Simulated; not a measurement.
Density-of-states calculation, with input and output: ZnO (charge +1) (part 1 of 2)

- system: ZnO (defect cell, 36 atoms in the cell, total charge +1)
- method: DFT with PBE, PAW plane waves, Ueff = 5.45 eV on O p, spin-polarised

The structure is a cell with a generated defect. Figures and captions count atoms from 1; the log counts them from 0 in places.

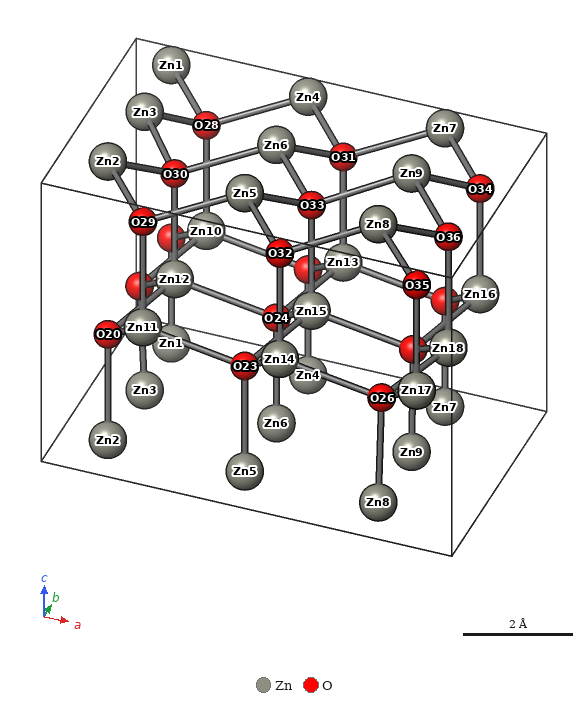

Fig. 1: The structure as given in the input (ball-and-stick view of the cell of the calculation, seen slightly off an axis; atoms are numbered from 1 in the order of the input). Near neighbours in the crystal (not all of them lie inside the picture): Zn has 4 O at 1.98 to 2.12 Å; O has 4 Zn at 1.98 to 2.12 Å.

Summary

| quantity | value |
| --- | --- |
| outcome | converged |
| electrons treated | 323 |
| free energy | −69941.6524 eV |
| Fermi energy | 5.120 eV |
| net moment of the cell | 0.48 μB |
| integrated absolute moment | 0.60 μB |
| pressure | −6.76 GPa |
| electronic character | metal |
| largest force (length of the vector) | 1.042 eV/Å |
| hardware | 4 threads of an x86-64 CPU, shared host |
| wall time | 1.9 min (CPU time 7.6 min) |
| peak memory | 2.2 GiB |

Remarks

The cell carries a charge of +1 e on a uniform background.

Input
```yaml
crystal:
  lattice:
    - [9.88255963, 0.0, 0.0]
    - [-4.94127981, 8.55854769, 0.0]
    - [0.0, 0.0, 5.32011127]
  atoms:
    - { symbol: Zn, position: [0.111111111, 0.888888889, 0.0] }
    - { symbol: Zn, position: [0.111111111, 0.222222222, 0.0] }
    - { symbol: Zn, position: [0.122261372, 0.561130686, 0.006071317] }
    - { symbol: Zn, position: [0.444444444, 0.888888889, 0.0] }
    - { symbol: Zn, position: [0.444444444, 0.222222222, 0.0] }
    - { symbol: Zn, position: [0.444444444, 0.555555556, 0.0] }
    - { symbol: Zn, position: [0.777777778, 0.888888889, 0.0] }
    - { symbol: Zn, position: [0.772202647, 0.211071961, 0.006071317] }
    - { symbol: Zn, position: [0.772202647, 0.561130686, 0.006071317] }
    - { symbol: Zn, position: [0.222222222, 0.777777778, 0.5] }
    - { symbol: Zn, position: [0.222222222, 0.111111111, 0.5] }
    - { symbol: Zn, position: [0.222222222, 0.444444444, 0.5] }
    - { symbol: Zn, position: [0.555555556, 0.777777778, 0.5] }
    - { symbol: Zn, position: [0.555555556, 0.111111111, 0.5] }
    - { symbol: Zn, position: [0.555555556, 0.444444444, 0.5] }
    - { symbol: Zn, position: [0.888888889, 0.777777778, 0.5] }
    - { symbol: Zn, position: [0.888888889, 0.111111111, 0.5] }
    - { symbol: Zn, position: [0.888888889, 0.444444444, 0.481062776] }
    - { symbol: O, position: [0.111111111, 0.888888889, 0.379] }
    - { symbol: O, position: [0.111111111, 0.222222222, 0.379] }
    - { symbol: O, position: [0.111111111, 0.555555556, 0.379] }
    - { symbol: O, position: [0.444444444, 0.888888889, 0.379] }
    - { symbol: O, position: [0.444444444, 0.222222222, 0.379] }
    - { symbol: O, position: [0.444444444, 0.555555556, 0.379] }
    - { symbol: O, position: [0.777777778, 0.888888889, 0.379] }
    - { symbol: O, position: [0.777777778, 0.222222222, 0.379] }
    - { symbol: O, position: [0.777777778, 0.555555556, 0.379] }
    - { symbol: O, position: [0.222222222, 0.777777778, 0.879] }
    - { symbol: O, position: [0.222222222, 0.111111111, 0.879] }
    - { symbol: O, position: [0.222222222, 0.444444444, 0.879] }
    - { symbol: O, position: [0.555555556, 0.777777778, 0.879] }
    - { symbol: O, position: [0.555555556, 0.111111111, 0.879] }
    - { symbol: O, position: [0.555555556, 0.444444444, 0.879] }
    - { symbol: O, position: [0.888888889, 0.777777778, 0.879] }
    - { symbol: O, position: [0.888888889, 0.111111111, 0.879] }
    - { symbol: O, position: [0.888888889, 0.444444444, 0.879], spin: 1.0 }
kpoints:
  mp_grid: { grid: [2, 2, 4], shift: [0.0, 0.0, 0.5] }
magnetization:
  spin_polarized: true
scf:
  occupations: { method: fermi_dirac, width: 0.0178 }
  lower_state_search: "off"
  max_iter: 200
hamiltonian:
  pseudopotentials: { kind: paw }
  xc: pbe
  hubbard:
    projectors: all-electron-ortho-atomic
    sites: [{ species: O, l: p, u_eff: 5.45 }]
basis:
  ecutwfc: 420
  fft_grid_basis: typed
total_charge: 1
output:
  forces: true
  stress: true
  eigenvalues: true
  bader: true
  populations: true
  elf: true
  write_potential: true
  volumetric_format: npy
  dos:
    e_range: [-12, 8]
    de: 0.05
    projected: { site_lists: { O: [O], Zn: [Zn] } }
    method: { smearing: { sigma: 0.1, scheme: gaussian } }
checkpoint:
  read: saved_state
```

Output
```
Warning: checkpoint.read: basis.xc_grid differs: saved 1, current 2 (points along each axis for each point of the dense box; where the key is left out runs that use forces, runs that use the stress, dielectric runs by a finite field, finite-displacement phonons, runs of phonons.displacement_patterns under a GGA or a meta-GGA, phonons by method: dfpt, dielectric runs by the response, runs on support functions, runs on PAW files under a meta-GGA or a hybrid on one, runs at kind: all_electron or under a hybrid on a GGA, runs under a text's formulas of a gradient, and runs on PAW files that evaluate rPW86 or Becke's exchange or LYP's correlation can take a finer level, which can go by the root key accuracy; a number is taken as typed: the saved number, typed, holds this deck to the state's level, where the deck is accepted there); the SCF iterates at this deck's level from the saved density; a trajectory continued from that state goes on on another energy surface; basis.xc_grid: 1, typed and accepted, keeps it on the saved one
Zn: projections on atomic orbitals take those of the free atom [Ar] 3d10 4s2, of charge +0.00 (hamiltonian.pseudopotentials.projection_atoms); the dataset's partial waves leave at most 6.8e-7 of an orbital's norm unspanned inside its sphere
O: projections on atomic orbitals take those of the free atom [He] 2s2 2p4, of charge +0.00 (hamiltonian.pseudopotentials.projection_atoms); the dataset's partial waves leave at most 1.9e-8 of an orbital's norm unspanned inside its sphere
Engine: dft, x86_64-unknown-linux-gnu
Pseudopotentials: kind: paw
Pseudopotential: Zn, paw, valence charge 12, recommended cutoff 420 eV (normal), Zn.paw
Pseudopotential: O, paw, valence charge 6, recommended cutoff 420 eV (normal), O.paw
Functional definition: PBE
  parameter kappa = 0.804
  parameter beta = 0.06672455060314922
  exchange = pbe_x(kappa = kappa, mu = beta*pi^2/3)
  correlation = pbe_c(beta = beta)
Crystal: 36 atoms, lattice volume = 449.977 Å³
Basis set: ecut = 420 eV, 8837 PW (Γ), exchange–correlation on 144×144×72 points (8 copies of the dense FFT grid, shifted against one another)
Bands: 198, of which v1, the nominal top of the filled ones, is band 162 counted from 1 (161 counted from 0)
Symmetry: 6 space group operations
Space group: P3m1 (ITA 156), of the structure as read, at distance tolerance 7.7e-5 Å
Magnetic group: BNS 156.49 (UNI 1279), of the structure as read, at distance tolerance 7.7e-5 Å
k-points: 4 of 16 (time reversal used)
Non-local potential: Zn, projectors of the file, l = 0: 2, l = 1: 2, l = 2: 3, l = 3: 1
Non-local potential: O, projectors of the file, l = 0: 2, l = 1: 2, l = 2: 1
PAW form: soft (Blöchl's): semilocal exchange-correlation on the pseudo side does not see the compensation charge
PAW one-centre angular grid: Zn, 590 points (default); XC on 64 Gauss nodes
PAW one-centre angular grid: O, 110 points (default); XC on 64 Gauss nodes
Initial density: read from a saved state, or passed on in memory by an earlier SCF of this step, an earlier step, the calling program or the single point that the run made first
Starting moments: Σ|m| = 1 μB on 1 of 36 sites; this step starts from the density that it was given
Initial wavefunctions: pseudopotential atomic-orbital guess
Functional: x = pbe(κ = 0.804, μ = 0.2195149727645171), c = pbe(β = 0.06672455060314922)
iter 1 solved again at ethr=2.08e-6 eV; its pass at ethr=3.10e-3 eV (dr2=6.72e-3 eV) is discarded
SCF iter   1: F=—  HF=-69941.561691 eV  |F-HF|=—  |Δ(HF+E_count)|=         —  Δρ=2.40e-3 (↑2.23e-3 ↓2.40e-3)  dr2=5.55e-3  dr2_m=7.88e-4  M=0.481 μB ∫|m|=0.602 μB  β_m=0.30  ethr=2.08e-6  ⟨swp⟩=3.1  Hψ=9916  notcnv=0
preconditioner: auto → Kerker (q_TF=auto, 2.582 Å⁻¹)  [metal: Δε(μ)=0.042 eV  Ē_g=12.764 eV  σ=0.018 eV  W_gap=0.46  n_scr=130 (ndim 8)  ℏωp=31.5 eV  f_vac=0.060  D(μ)=8.56/eV (n_scr^D=44)]
spin=Collinear: Kerker preconditioning applied to the charge; magnetization (m = ρ↑ − ρ↓) channel mixes plain (no charge-response kernel on spin).
SCF iter   2: F=—  HF=-69941.605954 eV  |F-HF|=—  |Δ(HF+E_count)|=   4.43e-2  Δρ=1.70e-3 (↑1.58e-3 ↓1.70e-3)  dr2=2.52e-3  dr2_m=3.93e-4  M=0.481 μB ∫|m|=0.600 μB  β_m=0.30  ethr=1.72e-6  ⟨swp⟩=2.0  Hψ=1872  notcnv=0
SCF iter   3: F=—  HF=-69941.647746 eV  |F-HF|=—  |Δ(HF+E_count)|=   4.18e-2  Δρ=4.23e-4 (↑3.36e-4 ↓4.23e-4)  dr2=1.90e-4  dr2_m=1.96e-4  M=0.481 μB ∫|m|=0.599 μB  β_m=0.30  ethr=7.82e-7  ⟨swp⟩=2.0  Hψ=3024  notcnv=0
SCF iter   4: F=—  HF=-69941.650860 eV  |F-HF|=—  |Δ(HF+E_count)|=   3.11e-3  Δρ=1.66e-4 (↑1.66e-4 ↓1.64e-4)  dr2=4.07e-5  dr2_m=9.84e-5  M=0.481 μB ∫|m|=0.598 μB  β_m=0.30  ethr=5.87e-8  ⟨swp⟩=2.0  Hψ=3102  notcnv=0
SCF iter   5: F=—  HF=-69941.651620 eV  |F-HF|=—  |Δ(HF+E_count)|=   7.60e-4  Δρ=1.19e-4 (↑1.19e-4 ↓1.09e-4)  dr2=1.47e-5  dr2_m=4.94e-5  M=0.481 μB ∫|m|=0.597 μB  β_m=0.30  ethr=1.26e-8  ⟨swp⟩=2.0  Hψ=2875  notcnv=0
SCF iter   6: F=—  HF=-69941.652028 eV  |F-HF|=—  |Δ(HF+E_count)|=   4.08e-4  Δρ=7.99e-5 (↑7.99e-5 ↓7.80e-5)  dr2=2.61e-6  dr2_m=2.49e-5  M=0.481 μB ∫|m|=0.597 μB  β_m=0.30  ethr=4.55e-9  ⟨swp⟩=2.0  Hψ=2866  notcnv=0
SCF iter   7: F=—  HF=-69941.652226 eV  |F-HF|=—  |Δ(HF+E_count)|=   1.98e-4  Δρ=5.74e-5 (↑5.53e-5 ↓5.74e-5)  dr2=1.41e-6  dr2_m=1.26e-5  M=0.481 μB ∫|m|=0.596 μB  β_m=0.30  ethr=8.09e-10  ⟨swp⟩=2.0  Hψ=2875  notcnv=0
SCF iter   8: F=—  HF=-69941.652326 eV  |F-HF|=—  |Δ(HF+E_count)|=   1.00e-4  Δρ=4.05e-5 (↑3.92e-5 ↓4.05e-5)  dr2=3.42e-7  dr2_m=6.44e-6  M=0.481 μB ∫|m|=0.596 μB  β_m=0.30  ethr=4.35e-10  ⟨swp⟩=2.0  Hψ=2875  notcnv=0
SCF iter   9: F=—  HF=-69941.652377 eV  |F-HF|=—  |Δ(HF+E_count)|=   5.09e-5  Δρ=2.85e-5 (↑2.85e-5 ↓2.84e-5)  dr2=7.45e-8  dr2_m=3.31e-6  M=0.481 μB ∫|m|=0.596 μB  β_m=0.30  ethr=3.10e-11  ⟨swp⟩=9.1  Hψ=11246  notcnv=0
SCF iter  10: F=—  HF=-69941.652403 eV  |F-HF|=—  |Δ(HF+E_count)|=   2.62e-5  Δρ=2.12e-5 (↑2.03e-5 ↓2.12e-5)  dr2=2.26e-7  dr2_m=1.74e-6  M=0.481 μB ∫|m|=0.595 μB  β_m=0.30  ethr=2.31e-11  ⟨swp⟩=8.2  Hψ=10636  notcnv=0
SCF iter  11: F=—  HF=-69941.652416 eV  |F-HF|=—  |Δ(HF+E_count)|=   1.34e-5  Δρ=1.59e-5 (↑1.48e-5 ↓1.59e-5)  dr2=2.66e-7  dr2_m=9.37e-7  M=0.481 μB ∫|m|=0.595 μB  β_m=0.30  ethr=2.31e-11  ⟨swp⟩=2.0  Hψ=2876  notcnv=0
Mixer restart at iter 11: flushing history
spin-set hold released at iteration 11 (site moments contracting): the magnetisation degrees of freedom join the quasi-Newton model from the next iteration; the mixer history was flushed
SCF iter  12: F=—  HF=-69941.652423 eV  |F-HF|=—  |Δ(HF+E_count)|=   6.89e-6  Δρ=1.17e-5 (↑1.10e-5 ↓1.17e-5)  dr2=1.95e-7  dr2_m=5.12e-7  M=0.481 μB ∫|m|=0.595 μB  β_m=0.65  ethr=2.31e-11  ⟨swp⟩=2.0  Hψ=2875  notcnv=0
SCF iter  13: F=—  HF=-69941.652431 eV  |F-HF|=—  |Δ(HF+E_count)|=   7.39e-6  Δρ=3.51e-6 (↑2.12e-6 ↓3.51e-6)  dr2=1.33e-7  dr2_m=2.78e-8  M=0.481 μB ∫|m|=0.595 μB  β_m=0.82  ethr=2.31e-11  ⟨swp⟩=2.0  Hψ=2878  notcnv=0
iter 14 did not close the SCF: its close was put off for a magnetic moment that had not settled (scf_convergence_deferred on its scf_iter line)
SCF iter  14: F=-69941.652431 eV  HF=-69941.652431 eV  |F-HF|=4.20e-8  |Δ(HF+E_count)|=   1.54e-8  Δρ=1.98e-6 (↑1.98e-6 ↓1.22e-6)  dr2=5.45e-8  dr2_m=7.42e-9  M=0.481 μB ∫|m|=0.595 μB  β_m=0.91  ethr=2.31e-11  ⟨swp⟩=7.0  Hψ=8995  notcnv=0
iter 15 did not close the SCF: its close was put off for a magnetic moment that had not settled (scf_convergence_deferred on its scf_iter line)
SCF iter  15: F=-69941.652431 eV  HF=-69941.652431 eV  |F-HF|=5.41e-8  |Δ(HF+E_count)|=  2.91e-11  Δρ=1.41e-6 (↑8.54e-7 ↓1.41e-6)  dr2=5.12e-8  dr2_m=2.00e-9  M=0.481 μB ∫|m|=0.595 μB  β_m=0.75  ethr=1.69e-11  ⟨swp⟩=5.5  Hψ=9499  notcnv=0
SCF iter  16: F=-69941.652431 eV  HF=-69941.652431 eV  |F-HF|=1.35e-8  |Δ(HF+E_count)|=   6.42e-9  Δρ=5.30e-7 (↑5.01e-7 ↓5.30e-7)  dr2=1.52e-8  dr2_m=1.10e-11  M=0.481 μB ∫|m|=0.594 μB  ethr=1.59e-11  ⟨swp⟩=5.4  Hψ=9371  notcnv=0
SCF 1 converged in 16 iterations: F = -69941.652431 eV  dr2 = 1.52e-8
  greatest PAW one-centre occupation: 0.988 electrons in one spin orbital (limit 2), on the Zn atom at site 17 (counted from 0), in its partial waves of l = 2
```

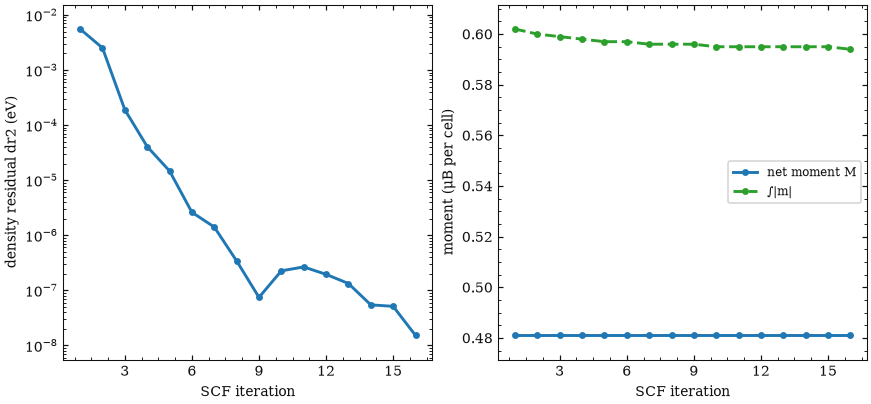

Fig. 2: Convergence of the self-consistent field: density residual dr2 and magnetic moment against the SCF iteration. The residual comes down, with one marked jump up, by a factor of about 3, at step 10. The net moment stays at 0.5 μB per cell.

```
SCF converged after 16 iterations
Magnetization: 0.4811 μB (161.7406 up, 161.2594 down)
Absolute magnetization: 0.5973 μB (∫|ρ↑−ρ↓|, with the PAW one-centre terms)
Spin contamination: 0.0057 ħ² per cell (⟨S²⟩ above its minimum at these occupations)
Per-site moments (μB) at R_I (Å): [(0.0063700053053964735, 0.8282538209077399), (0.006370005305396627, 0.8282538209077395), (0.016191650707018796, 0.8148155800637618), (0.007583335172881185, 0.8282538220224205), (0.0063700053053966045, 0.8282538209077395), (0.007583335172881433, 0.8282538220224201), (0.007583335172881288, 0.8282538220224209), (0.016191650707018796, 0.8148155800637622), (0.016191650707018897, 0.8148155800637623), (0.0070505530741879876, 0.8282538214650801), (0.0035120084625560924, 0.8282538209077394), (0.0070505530741880335, 0.8282538214650799), (0.005100158667969658, 0.828253822022421), (0.007050553074188111, 0.8282538214650799), (0.0070505530741881576, 0.8282538214650806), (0.007050553074188074, 0.8282538214650801), (0.007050553074188133, 0.8282538214650804), (0.016445817908997153, 0.8158802374842952), (0.00745316482877441, 0.8282538209077399), (0.007453164828774399, 0.8282538209077394), (0.021194029607815825, 0.8158802374842955), (0.014350213457138212, 0.8282538220224205), (0.007453164828774345, 0.8282538209077395), (0.014350213457138434, 0.8282538220224201), (0.014350213457138238, 0.8282538220224207), (0.021194029607815655, 0.8158802374842961), (0.02119402960781588, 0.8158802374842952), (0.01999598480372645, 0.8148155800637623), (0.01373917150330634, 0.8282538209077395), (0.019995984803726507, 0.8148155800637618), (0.007098293451222159, 0.828253822022421), (0.01999598480372643, 0.8148155800637623), (0.019995984803726583, 0.8148155800637624), (0.01999598480372649, 0.8148155800637623), (0.019995984803726517, 0.8148155800637622), (0.07804948764783583, 0.8698124302273069)]
Free energy (F): -69941.652431 eV
Harris-Foulkes:  -69941.652431 eV  (|F-HF|=1.35e-8)
Internal energy: -69941.643224 eV  (E = F + TS)
E sigma→0 (E₀):  -69941.647827 eV
Entropy (-TS):   -0.009207 eV (-0.256 meV/atom)
Fermi energy:    5.120292 eV
--- Per-component energies (eV) ---
  E_band       = 218.142556
  E_kinetic    = 5494.175487
  E_local      = -36773.414293  (includes V_loc(G=0)·N_el)
  E_nonlocal   = 12025.432099
  E_hartree    = 15106.567980
  E_xc         = -3758.133006
  E_vxc        = -2580.829191  (∫ρ·V_xc dr)
  E_hubbard    = 25.594803  (on-site DFT+U / exact-exchange correction)
  E_vhub       = -214.765684  (the Hubbard potential's part of the band-sum identity)
  E_paw        = -35843.989364  (= ΣΔE_a)
  E_vpaw       = -7945.631167  (= ΣTr[D̂ρ^β])
  E_aug_tail   = 0.037679  (compensation charges beyond the density's cutoff)
  E_ewald      = -26217.914610
  E_smearing   = -0.009207  (= −TS)
  E_closure    = 0.000000  (closes the sum)
  E_deformation_potential = 13.387240  (in the stress; not in F)
  Σ components = -69941.652431   (vs F -69941.652431, Δ=0.00e0)
--- Forces (eV/Å), atoms counted from 1 ---
  atom   1  Zn     0.00000000     0.00529338    -0.01985805
  atom   2  Zn     0.00458420    -0.00264669    -0.01985805
  atom   3  Zn    -0.82629156    -0.47705965    -0.41843614
  atom   4  Zn    -0.01120819     0.00647105    -0.02461715
  atom   5  Zn    -0.00458420    -0.00264669    -0.01985805
  atom   6  Zn    -0.00000000    -0.01294211    -0.02461715
  atom   7  Zn     0.01120819     0.00647105    -0.02461715
  atom   8  Zn     0.00000000     0.95411931    -0.41843614
  atom   9  Zn     0.82629156    -0.47705965    -0.41843614
  atom  10  Zn    -0.05323002     0.03479049     0.01670481
  atom  11  Zn     0.00000000     0.00000000    -0.02905908
  atom  12  Zn     0.00351444    -0.06349379     0.01670481
  atom  13  Zn    -0.00000000     0.00000000    -0.02862511
  atom  14  Zn    -0.05674445     0.02870330     0.01670481
  atom  15  Zn    -0.00351444    -0.06349379     0.01670481
  atom  16  Zn     0.05323002     0.03479049     0.01670481
  atom  17  Zn     0.05674445     0.02870330     0.01670481
  atom  18  Zn     0.00000000     0.00000000     0.83884810
  atom  19  O     -0.00000000    -0.04432388     0.02752061
  atom  20  O     -0.03838561     0.02216194     0.02752061
  atom  21  O      0.19439069     0.11223152     0.02668715
  atom  22  O      0.00304313    -0.00175695     0.01005893
  atom  23  O      0.03838561     0.02216194     0.02752061
  atom  24  O      0.00000000     0.00351390     0.01005893
  atom  25  O     -0.00304313    -0.00175695     0.01005893
  atom  26  O     -0.00000000    -0.22446303     0.02668715
  atom  27  O     -0.19439069     0.11223152     0.02668715
  atom  28  O      0.10088201     0.15487518     0.02299876
  atom  29  O      0.00000000     0.00000000     0.03465318
  atom  30  O      0.18456684     0.00992879     0.02299876
  atom  31  O      0.00000000     0.00000000     0.04450760
  atom  32  O     -0.08368484    -0.16480397     0.02299876
  atom  33  O     -0.18456684     0.00992879     0.02299876
  atom  34  O     -0.10088201     0.15487518     0.02299876
  atom  35  O      0.08368484    -0.16480397     0.02299876
  atom  36  O      0.00000000     0.00000000     0.09743006
  max |Σ_I F_I| component: 4.22e-5 eV/Å
--- Stress (GPa, compression-positive) ---
       -6.847343      -0.000000      -0.000000
       -0.000000      -6.847343       0.000000
       -0.000000       0.000000      -6.577258
  P = ⅓ Tr σ = -6.7573 GPa (-67.573 kbar)
--- Band table (eV; the first three rows and the last of 8) ---
```
